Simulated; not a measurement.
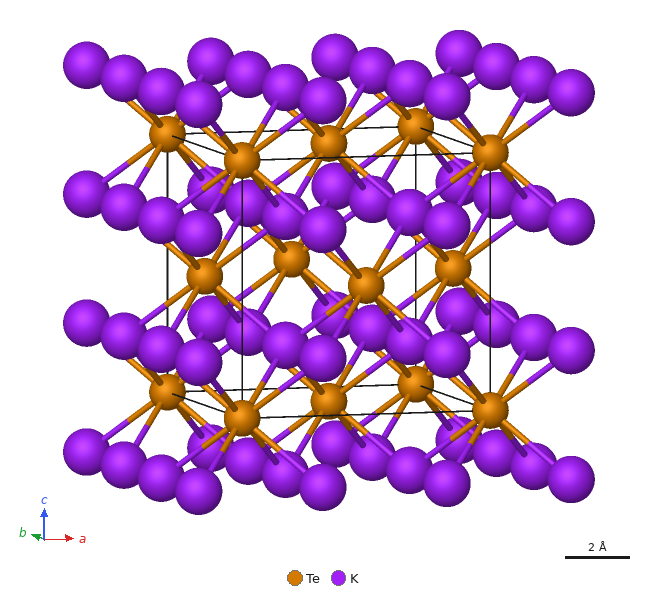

The image is a ball-and-stick drawing of a crystal, viewed slightly off an axis. The lines enclose the conventional unit cell; boundary atoms appear with their images. Bonded atoms from the next cells complete the picture.

K₂Te, antifluorite, space group Fm-3m (No. 225), a = 8.182 Å, b = 8.182 Å, c = 8.182 Å, α = 90.00°, β = 90.00°, γ = 90.00°. The model was built from a structure type filled with these elements by a generator (whether the compound takes this form wasn't checked). Earlier steps of the study, as a rule a relaxation of our own, may have changed the cell and positions, so they can lie some per cent off the listed ones. A calculation with the program used it as input.

This one geometry was computed with an electronic-structure code (DFT, plane waves, PAW) at six levels of theory: PBE0, r2SCAN, LDA, PBE, PBE with spin-orbit coupling and HSE06. It was relaxed beforehand with r2SCAN.

> Which level gives the highest pressure at this volume, and what does that say about its equilibrium volume?

Highest: PBE0 (0.1 GPa), r2SCAN (0.0 GPa), PBE (0.2 GPa), PBE with spin-orbit coupling (0.3 GPa) and HSE06 (0.1 GPa), which points to the largest equilibrium volume. Lowest, with the smallest volume: LDA (-1.3 GPa). Levels within 0.5 GPa of each other can't be told apart.

> How does the band gap change with the level of theory?

LDA: a gap of 1.94 eV, indirect; PBE with spin-orbit coupling: a gap of 1.97 eV, indirect; PBE: a gap of 2.18 eV, indirect; r2SCAN: a gap of 2.59 eV, indirect; HSE06: a gap of 2.94 eV, indirect; PBE0: a gap of 3.60 eV, indirect.

> Collect the results in a table.

| level | cutoff (eV) | k-mesh of the run's cell | gap (eV) | pressure (GPa) |
| --- | --- | --- | --- | --- |
| PBE0 | 420 | 4×4×4 | 3.60 | 0.1 |
| r2SCAN | 500 | 6×6×6 | 2.59 | 0.0 |
| LDA | 420 | 6×6×6 | 1.94 | -1.3 |
| PBE | 420 | 6×6×6 | 2.18 | 0.2 |
| PBE with spin-orbit coupling | 420 | 6×6×6 | 1.97 | 0.3 |
| HSE06 | 420 | 4×4×4 | 2.94 | 0.1 |

Gaps are taken on the k-mesh, the band path or extra points of each run.

Timing: 6 timed runs behind this (inputs of 3 atoms) needed 1.8 to 61 s of wall time each (median 9.3 s), on 2 threads of Arm Neoverse V1. Of these: LDA single point, 1.8 s; PBE band structure, 3 s; r2SCAN single point, 4.9 s; HSE06 single point, 61 s; PBE0 single point, 61 s. Launch command: `dft run input.yaml --threads 2 --pin off --max-ram 2211MiB --backend cpu --events-out ev --progress --plain --runs-dir out`. Each time covers all that its run computed. The hosts were shared, so the times are rough. The program was a development build.
